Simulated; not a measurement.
Geometry relaxation of GaN (part 1 of 4)

- system: GaN (P4₃2₁2, 8 atoms in the cell)
- method: DFT, PBE, plane waves, PAW, no spin polarisation

The structure was made by a generator, so it may or may not be a known phase. Some settings of this run were made unusual or wrong on purpose. Figures and captions count atoms from 1; the log counts them from 0 in places.

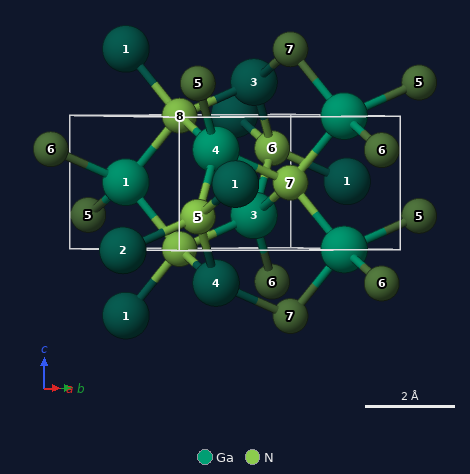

*The structure as given in the input (ball-and-stick view of the cell of the calculation, seen at an oblique angle; neighbours outside the cell are drawn fainter; atoms are numbered from 1 in the order of the input).*

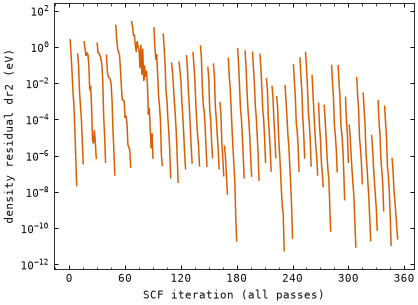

*Convergence of the self-consistent field: density residual dr2 against the SCF iteration. The dotted lines part the SCF passes of the relaxation: geometry steps, rejected trials and re-solves on a re-selected basis.*

The 43 passes take 4 to 24 iterations each, 353 in all.

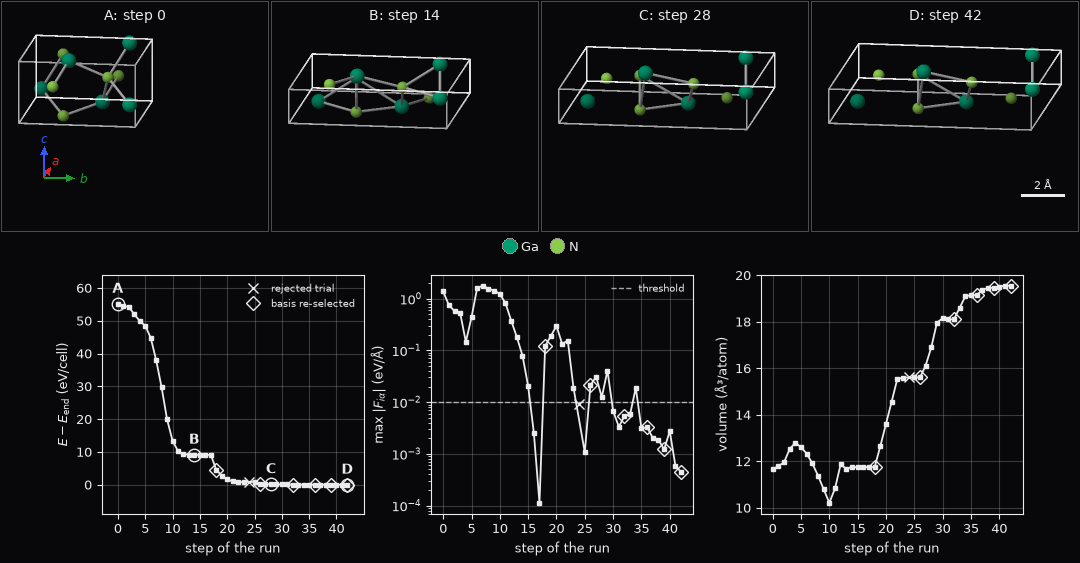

*Frames of the relaxation (ball-and-stick view of the cell of the calculation, seen at an oblique angle) above the curves, on which the letters mark them (the first geometry is step 0 here and step 1 in the log).*

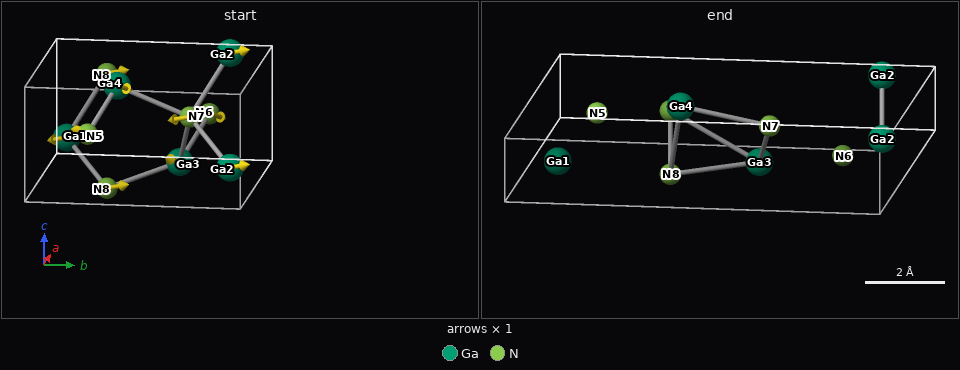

*Before (left) and after (right) the relaxation, at one scale (ball-and-stick view of the cell of the calculation, seen at an oblique angle). The yellow arrows give the displacements (without the part carried along by the change of the cell), at true length.*

The largest moves relative to the cell, 0.71 Å, are those of N5, N6, N7 and N8. Largest moves by element: N 0.71 Å, Ga 0.64 Å. Cell: a = b 5.568 → 9.688 Å (+74.0 %), c 3.007 → 1.666 Å (−44.6 %). Volume +67.8 %. Among the contacts that change: Ga1–N8 1.974 → 3.673 Å, N5–N5 3.007 → 1.666 Å, Ga1–Ga1 3.007 → 1.666 Å, Ga1–N5 2.025 → 2.352 Å. New near contacts form: N5–N5 (3.01 → 1.67 Å), N6–N6 (3.01 → 1.67 Å), N7–N7 (3.01 → 1.67 Å), N8–N8 (3.01 → 1.67 Å). Near contacts open: Ga1–N8 (1.97 → 3.67 Å), Ga2–N7 (1.97 → 3.67 Å), Ga3–N6 (1.97 → 3.67 Å), Ga4–N5 (1.97 → 3.67 Å). Among the angles that change: N5–Ga1–N6 97.2° → 88.1°, Ga1–N5–Ga2 98.7° → 95.5°. The space group stays P4_32_12 (No. 96). The energy falls by 55.162 eV per cell of the calculation in 36 geometry steps. The largest force component goes from 1.4 to 0.00045 eV/Å. The pressure goes from 3.21 to 0.00 GPa. The line search rejected the trial step at point 24 (counted from 0) and went back. 5 further SCFs at an unchanged geometry re-selected the plane-wave basis for the new cell. The energy change given includes the shifts at the re-selections in mid-walk, which come without any move. A last SCF at the same geometry on a re-selected plane-wave basis shifts the energy by −1.6 meV per cell of the calculation. (Atoms are counted from 1 in the order of the input.)

The input that produced these results follows, with the program's output.

**The input**
```yaml
crystal:
  lattice:
    - [5.5676860605, 0.0, 0.0]
    - [0.0, 5.5676860605, 0.0]
    - [0.0, 0.0, 3.0071960487]
  atoms:
    - { symbol: Ga, position: [0.1700626766, 0.1700626766, 0.5] }
    - { symbol: Ga, position: [0.8299373234, 0.8299373234, 0.0] }
    - { symbol: Ga, position: [0.3299373234, 0.6700626766, 0.25] }
    - { symbol: Ga, position: [0.6700626766, 0.3299373234, 0.75] }
    - { symbol: "N", position: [0.8324021538, 0.1675978462, 0.25] }
    - { symbol: "N", position: [0.1675978462, 0.8324021538, 0.75] }
    - { symbol: "N", position: [0.6675978462, 0.6675978462, 0.5] }
    - { symbol: "N", position: [0.3324021538, 0.3324021538, 0.0] }
basis:
  ecutwfc: 420
kpoints:
  mp_grid: { grid: [1, 1, 1] }
hamiltonian:
  xc: pbe
scf:
  occupations: { method: gaussian, width: 0.02 }
  max_iter: 80
output:
  forces: true
  eigenvalues: true
  stress: true
relax:
  adjacent_minimum: "off"
  f_tol: 0.01
  max_steps: 80
  cell: { stress_tol: 0.05 }
```

Launched with:
```bash
dft run input.yaml --threads 1 --pin off --max-ram 2560MiB --backend cpu --events-out ev --progress --plain --runs-dir out
```

**What the program printed**
```
The last accepted step is kept in [file] (removed where the run ends without a failure and the disk answers)
Engine: dft, aarch64-unknown-linux-gnu
Pseudopotentials: kind: paw
Pseudopotential: Ga, paw, valence charge 13, recommended cutoff 420 eV (normal), Ga.paw
Pseudopotential: N, paw, valence charge 5, recommended cutoff 420 eV (normal), N.paw
Functional definition: PBE
  parameter kappa = 0.804
  parameter beta = 0.06672455060314922
  exchange = pbe_x(kappa = kappa, mu = beta*pi^2/3)
  correlation = pbe_c(beta = beta)
Crystal: 8 atoms, lattice volume = 93.220 Å³
Basis set: ecut = 420 eV, 1799 PW (Γ), exchange–correlation on 80×80×48 points (8 copies of the dense FFT grid, shifted against one another)
Bands: 44, of which v1, the nominal top of the filled ones, is band 36 counted from 1 (35 counted from 0)
Symmetry: 8 space group operations
Space group: P43212 (ITA 96), of the structure as read, at distance tolerance 4.5e-5 Å
k-points: 1
Non-local potential: Ga, projectors of the file, l = 0: 2, l = 1: 2, l = 2: 3, l = 3: 1
Non-local potential: N, projectors of the file, l = 0: 2, l = 1: 2, l = 2: 1
PAW form: soft (Blöchl's): semilocal exchange-correlation on the pseudo side does not see the compensation charge
PAW one-centre angular grid: Ga, 590 points (default); XC on 64 Gauss nodes
PAW one-centre angular grid: N, 110 points (default); XC on 64 Gauss nodes
Initial density: superposition of atomic densities (neutral atoms: chi_scale 0, normalization atom), corrected by the library's trained network
Initial wavefunctions: pseudopotential atomic-orbital guess
Functional: x = pbe(κ = 0.804, μ = 0.2195149727645171), c = pbe(β = 0.06672455060314922)
SCF iter   1: F=—  HF=-16658.548739 eV  |F-HF|=—  |Δ(HF+E_count)|=         —  Δρ=6.79e-2  dr2=2.45e0  ethr=1.77e-3  ⟨swp⟩=6.0  Hψ=151  notcnv=0
preconditioner: auto → Resta (q_TF=auto, 2.613 Å⁻¹)  ε∞=5.3  [insulator: Δε(μ)=1.263 eV  Ē_g=15.807 eV  σ=0.020 eV  W_gap=1.00  n_scr=30 (ndim 8)  ℏωp=32.6 eV  f_vac=0.028  D(μ)=0.00/eV (n_scr^D=0)  ε∞_Penn≈5.3]
SCF iter   2: F=—  HF=-16657.937756 eV  |F-HF|=—  |Δ(HF+E_count)|=   6.11e-1  Δρ=3.08e-2  dr2=3.14e-1  ethr=1.77e-3  ⟨swp⟩=2.0  Hψ=67  notcnv=0  defer=4
SCF iter   3: F=—  HF=-16657.905382 eV  |F-HF|=—  |Δ(HF+E_count)|=   3.24e-2  Δρ=1.02e-2  dr2=4.08e-2  ethr=4.36e-4  ⟨swp⟩=3.0  Hψ=80  notcnv=0  defer=4
SCF iter   4: F=—  HF=-16657.914746 eV  |F-HF|=—  |Δ(HF+E_count)|=   9.36e-3  Δρ=2.55e-3  dr2=3.13e-3  ethr=5.66e-5  ⟨swp⟩=2.0  Hψ=80  notcnv=0  defer=4
SCF iter   5: F=—  HF=-16657.914817 eV  |F-HF|=—  |Δ(HF+E_count)|=   7.05e-5  Δρ=1.06e-3  dr2=6.45e-4  ethr=4.34e-6  ⟨swp⟩=2.0  Hψ=80  notcnv=0  defer=4
SCF iter   6: F=—  HF=-16657.915473 eV  |F-HF|=—  |Δ(HF+E_count)|=   6.56e-4  Δρ=1.91e-4  dr2=2.97e-5  ethr=8.96e-7  ⟨swp⟩=2.0  Hψ=79  notcnv=0  defer=4
SCF iter   7: F=—  HF=-16657.915376 eV  |F-HF|=—  |Δ(HF+E_count)|=   9.72e-5  Δρ=2.50e-5  dr2=7.03e-7  ethr=4.13e-8  ⟨swp⟩=2.0  Hψ=80  notcnv=0  defer=4
SCF iter   8: F=-16657.915376 eV  HF=-16657.915376 eV  |F-HF|=7.49e-9  |Δ(HF+E_count)|=   3.43e-7  Δρ=4.16e-6  dr2=2.28e-8  ethr=1.39e-10  ⟨swp⟩=10.0  Hψ=199  notcnv=0
SCF 1 converged in 8 iterations: F = -16657.915376 eV  dr2 = 2.28e-8
  greatest PAW one-centre occupation: 0.997 electrons in one spin orbital (limit 2), on the Ga atom at site 1 (counted from 0), in its partial waves of l = 2
relax step   1: F+E_penalty+E_count = -16657.91537633 eV  Δ(F+E_penalty+E_count) = +0.000e0 eV  max|allowed force component| = 1.378e0 eV/Å  Δτ_max = 0.0000 Å  P = +3.208 GPa  Ω = 93.220 Å³  (8 SCF iters, dr2 threshold 1.00e-7 eV, accepted)
Crystal: 8 atoms, lattice volume = 94.386 Å³
Basis set: ecut = 420 eV, 1861 PW (Γ), exchange–correlation on 80×80×48 points (8 copies of the dense FFT grid, shifted against one another)
Initial density: handed on by an earlier stage of this run
Initial wavefunctions: those handed on with the density
iter 1 solved again at ethr=5.71e-4 eV; its pass at ethr=3.10e-3 eV (dr2=4.11e-1 eV) is discarded
SCF iter   1: F=—  HF=-16658.674449 eV  |F-HF|=—  |Δ(HF+E_count)|=         —  Δρ=3.41e-2  dr2=4.10e-1  ethr=5.71e-4  ⟨swp⟩=2.0  Hψ=266  notcnv=0
preconditioner: auto → Resta (q_TF=auto, 2.608 Å⁻¹)  ε∞=5.1  [insulator: Δε(μ)=0.295 eV  Ē_g=16.098 eV  σ=0.020 eV  W_gap=1.00  n_scr=30 (ndim 8)  ℏωp=32.4 eV  f_vac=0.041  D(μ)=0.00/eV (n_scr^D=0)  ε∞_Penn≈5.1]
SCF iter   2: F=—  HF=-16658.591032 eV  |F-HF|=—  |Δ(HF+E_count)|=   8.34e-2  Δρ=1.65e-2  dr2=9.50e-2  ethr=5.69e-4  ⟨swp⟩=2.0  Hψ=52  notcnv=0
SCF iter   3: F=—  HF=-16658.572697 eV  |F-HF|=—  |Δ(HF+E_count)|=   1.83e-2  Δρ=2.50e-3  dr2=3.65e-3  ethr=1.32e-4  ⟨swp⟩=4.0  Hψ=94  notcnv=0
SCF iter   4: F=—  HF=-16658.571558 eV  |F-HF|=—  |Δ(HF+E_count)|=   1.14e-3  Δρ=9.81e-4  dr2=5.75e-4  ethr=5.07e-6  ⟨swp⟩=2.0  Hψ=88  notcnv=0
SCF iter   5: F=—  HF=-16658.571207 eV  |F-HF|=—  |Δ(HF+E_count)|=   3.51e-4  Δρ=3.83e-4  dr2=1.13e-4  ethr=7.98e-7  ⟨swp⟩=2.0  Hψ=77  notcnv=0
SCF iter   6: F=—  HF=-16658.571229 eV  |F-HF|=—  |Δ(HF+E_count)|=   2.14e-5  Δρ=1.09e-4  dr2=7.05e-6  ethr=1.57e-7  ⟨swp⟩=2.0  Hψ=80  notcnv=0
SCF iter   7: F=-16658.571234 eV  HF=-16658.571234 eV  |F-HF|=3.12e-7  |Δ(HF+E_count)|=   5.56e-6  Δρ=2.24e-5  dr2=3.59e-7  ethr=1.11e-9  ⟨swp⟩=8.0  Hψ=253  notcnv=0
SCF 2 converged in 7 iterations: F = -16658.571234 eV  dr2 = 3.59e-7
  greatest PAW one-centre occupation: 0.997 electrons in one spin orbital (limit 2), on the Ga atom at site 3 (counted from 0), in its partial waves of l = 2
relax step   2: F+E_penalty+E_count = -16658.57123446 eV  Δ(F+E_penalty+E_count) = -6.559e-1 eV  max|allowed force component| = 7.540e-1 eV/Å  Δτ_max = 0.1005 Å  P = +1.404 GPa  Ω = 94.386 Å³  energy of the carried Pulay correction = -4.404e-3 eV  (7 SCF iters, dr2 threshold 8.00e-7 eV, accepted)
[... from here on the SCF iterations and repeated set-up lines of each step are left out, up to the last step ...]
SCF 3 converged in 14 iterations: F = -16658.823688 eV  dr2 = 7.01e-7
relax step   3: F+E_penalty+E_count = -16658.82368827 eV  Δ(F+E_penalty+E_count) = -2.525e-1 eV  max|allowed force component| = 5.759e-1 eV/Å  Δτ_max = 0.0628 Å  P = +7.796 GPa  Ω = 95.621 Å³  energy of the carried Pulay correction = -9.007e-3 eV  (14 SCF iters, dr2 threshold 8.00e-7 eV, accepted)
SCF 4 converged in 10 iterations: F = -16661.092124 eV  dr2 = 4.33e-7
relax step   4: F+E_penalty+E_count = -16661.09212373 eV  Δ(F+E_penalty+E_count) = -2.268e0 eV  max|allowed force component| = 5.310e-1 eV/Å  Δτ_max = 0.0544 Å  P = +10.846 GPa  Ω = 100.263 Å³  energy of the carried Pulay correction = -2.579e-2 eV  (10 SCF iters, dr2 threshold 8.00e-7 eV, accepted)
SCF 5 converged in 10 iterations: F = -16663.110071 eV  dr2 = 8.50e-8
relax step   5: F+E_penalty+E_count = -16663.11007100 eV  Δ(F+E_penalty+E_count) = -2.018e0 eV  max|allowed force component| = 1.459e-1 eV/Å  Δτ_max = 0.0400 Å  P = +4.863 GPa  Ω = 102.405 Å³  energy of the carried Pulay correction = -3.327e-2 eV  (10 SCF iters, dr2 threshold 8.00e-7 eV, accepted)
SCF 6 converged in 17 iterations: F = -16664.582029 eV  dr2 = 2.30e-7
relax step   6: F+E_penalty+E_count = -16664.58202947 eV  Δ(F+E_penalty+E_count) = -1.472e0 eV  max|allowed force component| = 4.360e-1 eV/Å  Δτ_max = 0.0117 Å  P = +6.187 GPa  Ω = 100.876 Å³  energy of the carried Pulay correction = -2.795e-2 eV  (17 SCF iters, dr2 threshold 8.00e-7 eV, accepted)
SCF 7 converged in 24 iterations: F = -16668.200410 eV  dr2 = 7.35e-7
relax step   7: F+E_penalty+E_count = -16668.20041033 eV  Δ(F+E_penalty+E_count) = -3.618e0 eV  max|allowed force component| = 1.618e0 eV/Å  Δτ_max = 0.0030 Å  P = +7.411 GPa  Ω = 98.665 Å³  energy of the carried Pulay correction = -2.011e-2 eV  (24 SCF iters, dr2 threshold 8.00e-7 eV, accepted)
SCF 8 converged in 10 iterations: F = -16675.014441 eV  dr2 = 2.86e-7
relax step   8: F+E_penalty+E_count = -16675.01444072 eV  Δ(F+E_penalty+E_count) = -6.814e0 eV  max|allowed force component| = 1.778e0 eV/Å  Δτ_max = 0.0218 Å  P = +5.393 GPa  Ω = 95.294 Å³  energy of the carried Pulay correction = -7.794e-3 eV  (10 SCF iters, dr2 threshold 8.00e-7 eV, accepted)
SCF 9 converged in 9 iterations: F = -16683.330054 eV  dr2 = 6.06e-8
relax step   9: F+E_penalty+E_count = -16683.33005443 eV  Δ(F+E_penalty+E_count) = -8.316e0 eV  max|allowed force component| = 1.562e0 eV/Å  Δτ_max = 0.0195 Å  P = +9.389 GPa  Ω = 91.101 Å³  energy of the carried Pulay correction = +8.149e-3 eV  (9 SCF iters, dr2 threshold 8.00e-7 eV, accepted)
SCF 10 converged in 8 iterations: F = -16693.108295 eV  dr2 = 3.41e-8
relax step  10: F+E_penalty+E_count = -16693.10829508 eV  Δ(F+E_penalty+E_count) = -9.778e0 eV  max|allowed force component| = 1.432e0 eV/Å  Δτ_max = 0.0162 Å  P = +18.962 GPa  Ω = 86.403 Å³  energy of the carried Pulay correction = +2.689e-2 eV  (8 SCF iters, dr2 threshold 8.00e-7 eV, accepted)
SCF 11 converged in 8 iterations: F = -16699.622493 eV  dr2 = 1.87e-7
relax step  11: F+E_penalty+E_count = -16699.62249331 eV  Δ(F+E_penalty+E_count) = -6.514e0 eV  max|allowed force component| = 1.243e0 eV/Å  Δτ_max = 0.0192 Å  P = +55.262 GPa  Ω = 81.726 Å³  energy of the carried Pulay correction = +4.656e-2 eV  (8 SCF iters, dr2 threshold 8.00e-7 eV, accepted)
SCF 12 converged in 7 iterations: F = -16702.776682 eV  dr2 = 3.94e-7
relax step  12: F+E_penalty+E_count = -16702.77668244 eV  Δ(F+E_penalty+E_count) = -3.154e0 eV  max|allowed force component| = 8.159e-1 eV/Å  Δτ_max = 0.0215 Å  P = +35.896 GPa  Ω = 86.669 Å³  energy of the carried Pulay correction = +2.581e-2 eV  (7 SCF iters, dr2 threshold 8.00e-7 eV, accepted)
SCF 13 converged in 8 iterations: F = -16703.777893 eV  dr2 = 2.72e-7
relax step  13: F+E_penalty+E_count = -16703.77789301 eV  Δ(F+E_penalty+E_count) = -1.001e0 eV  max|allowed force component| = 3.785e-1 eV/Å  Δτ_max = 0.0325 Å  P = -8.619 GPa  Ω = 94.984 Å³  energy of the carried Pulay correction = -6.640e-3 eV  (8 SCF iters, dr2 threshold 8.00e-7 eV, accepted)
SCF 14 converged in 8 iterations: F = -16703.856311 eV  dr2 = 2.58e-7
relax step  14: F+E_penalty+E_count = -16703.85631061 eV  Δ(F+E_penalty+E_count) = -7.842e-2 eV  max|allowed force component| = 1.816e-1 eV/Å  Δτ_max = 0.0708 Å  P = +3.625 GPa  Ω = 93.391 Å³  energy of the carried Pulay correction = -6.484e-4 eV  (8 SCF iters, dr2 threshold 8.00e-7 eV, accepted)
SCF 15 converged in 6 iterations: F = -16703.931726 eV  dr2 = 7.78e-7
relax step  15: F+E_penalty+E_count = -16703.93172582 eV  Δ(F+E_penalty+E_count) = -7.542e-2 eV  max|allowed force component| = 7.955e-2 eV/Å  Δτ_max = 0.0369 Å  P = -0.506 GPa  Ω = 94.122 Å³  energy of the carried Pulay correction = -3.411e-3 eV  (6 SCF iters, dr2 threshold 8.00e-7 eV, accepted)
SCF 16 converged in 7 iterations: F = -16703.953653 eV  dr2 = 1.91e-7
relax step  16: F+E_penalty+E_count = -16703.95365288 eV  Δ(F+E_penalty+E_count) = -2.193e-2 eV  max|allowed force component| = 2.045e-2 eV/Å  Δτ_max = 0.0252 Å  P = +0.384 GPa  Ω = 93.924 Å³  energy of the carried Pulay correction = -2.662e-3 eV  (7 SCF iters, dr2 threshold 8.00e-7 eV, accepted)
SCF 17 converged in 5 iterations: F = -16703.953615 eV  dr2 = 7.80e-8
relax step  17: F+E_penalty+E_count = -16703.95361465 eV  Δ(F+E_penalty+E_count) = +3.823e-5 eV  max|allowed force component| = 2.578e-3 eV/Å  Δτ_max = 0.0051 Å  P = -0.033 GPa  Ω = 94.045 Å³  energy of the carried Pulay correction = -3.121e-3 eV  (5 SCF iters, dr2 threshold 6.75e-7 eV, accepted)
SCF 18 converged in 4 iterations: F = -16703.953661 eV  dr2 = 7.57e-9
relax step  18: F+E_penalty+E_count = -16703.95366128 eV  Δ(F+E_penalty+E_count) = -4.663e-5 eV  max|allowed force component| = 1.128e-4 eV/Å  Δτ_max = 0.0003 Å  P = -0.002 GPa  Ω = 94.034 Å³  energy of the carried Pulay correction = -3.079e-3 eV  (4 SCF iters, dr2 threshold 8.17e-9 eV, accepted)
SCF 19 converged in 10 iterations: F = -16708.460885 eV  dr2 = 1.99e-11
relax step  19: F+E_penalty+E_count = -16708.46088546 eV  Δ(F+E_penalty+E_count) = -4.507e0 eV  max|allowed force component| = 1.218e-1 eV/Å  Δτ_max = 0.0000 Å  P = +39.287 GPa  Ω = 94.034 Å³  stress off target by 5.43e1 GPa  SCF on the basis re-selected at this cell (its energy is not comparable with the rows above)  (10 SCF iters)
SCF 20 converged in 8 iterations: F = -16710.310194 eV  dr2 = 6.01e-8
relax step  20: F+E_penalty+E_count = -16710.31019439 eV  Δ(F+E_penalty+E_count) = -1.849e0 eV  max|allowed force component| = 1.895e-1 eV/Å  Δτ_max = 0.0402 Å  P = +25.403 GPa  Ω = 101.195 Å³  energy of the carried Pulay correction = -2.789e-2 eV  (8 SCF iters, dr2 threshold 8.00e-7 eV, accepted)
SCF 21 converged in 8 iterations: F = -16711.425941 eV  dr2 = 7.44e-8
relax step  21: F+E_penalty+E_count = -16711.42594096 eV  Δ(F+E_penalty+E_count) = -1.116e0 eV  max|allowed force component| = 2.988e-1 eV/Å  Δτ_max = 0.1000 Å  P = +15.416 GPa  Ω = 108.873 Å³  energy of the carried Pulay correction = -5.557e-2 eV  (8 SCF iters, dr2 threshold 8.00e-7 eV, accepted)
SCF 22 converged in 8 iterations: F = -16712.054936 eV  dr2 = 4.40e-8
relax step  22: F+E_penalty+E_count = -16712.05493606 eV  Δ(F+E_penalty+E_count) = -6.290e-1 eV  max|allowed force component| = 1.338e-1 eV/Å  Δτ_max = 0.0275 Å  P = +5.766 GPa  Ω = 116.517 Å³  energy of the carried Pulay correction = -8.147e-2 eV  (8 SCF iters, dr2 threshold 8.00e-7 eV, accepted)
SCF 23 converged in 7 iterations: F = -16712.228283 eV  dr2 = 4.27e-7
relax step  23: F+E_penalty+E_count = -16712.22828310 eV  Δ(F+E_penalty+E_count) = -1.733e-1 eV  max|allowed force component| = 1.546e-1 eV/Å  Δτ_max = 0.0331 Å  P = -0.481 GPa  Ω = 124.325 Å³  energy of the carried Pulay correction = -1.062e-1 eV  (7 SCF iters, dr2 threshold 8.00e-7 eV, accepted)
SCF 24 converged in 6 iterations: F = -16712.239935 eV  dr2 = 1.40e-7
relax step  24: F+E_penalty+E_count = -16712.23993524 eV  Δ(F+E_penalty+E_count) = -1.165e-2 eV  max|allowed force component| = 1.901e-2 eV/Å  Δτ_max = 0.0214 Å  P = +0.417 GPa  Ω = 124.797 Å³  energy of the carried Pulay correction = -1.078e-1 eV  (6 SCF iters, dr2 threshold 8.00e-7 eV, accepted)
SCF 25 converged in 5 iterations: F = -16712.239173 eV  dr2 = 7.83e-7
relax step  25: F+E_penalty+E_count = -16712.23917311 eV  Δ(F+E_penalty+E_count) = +7.621e-4 eV  max|allowed force component| = 9.179e-3 eV/Å  Δτ_max = 0.0056 Å  P = -0.609 GPa  Ω = 124.972 Å³  energy of the carried Pulay correction = -1.081e-1 eV  (5 SCF iters, dr2 threshold 8.00e-7 eV, rejected (line search))
SCF 26 converged in 9 iterations: F = -16712.240298 eV  dr2 = 5.77e-12
relax step  26: F+E_penalty+E_count = -16712.24029785 eV  Δ(F+E_penalty+E_count) = -3.626e-4 eV  max|allowed force component| = 1.069e-3 eV/Å  Δτ_max = 0.0028 Å  P = -0.003 GPa  Ω = 124.859 Å³  energy of the carried Pulay correction = -1.079e-1 eV  (9 SCF iters, accepted)
SCF 27 converged in 9 iterations: F = -16712.749781 eV  dr2 = 2.80e-11
```

The run behind this (8 atoms in its input) needed 39 s of wall time on one thread of Arm Neoverse V2, with a peak memory of 0.33 GiB. The host was shared, and the program was a development build.
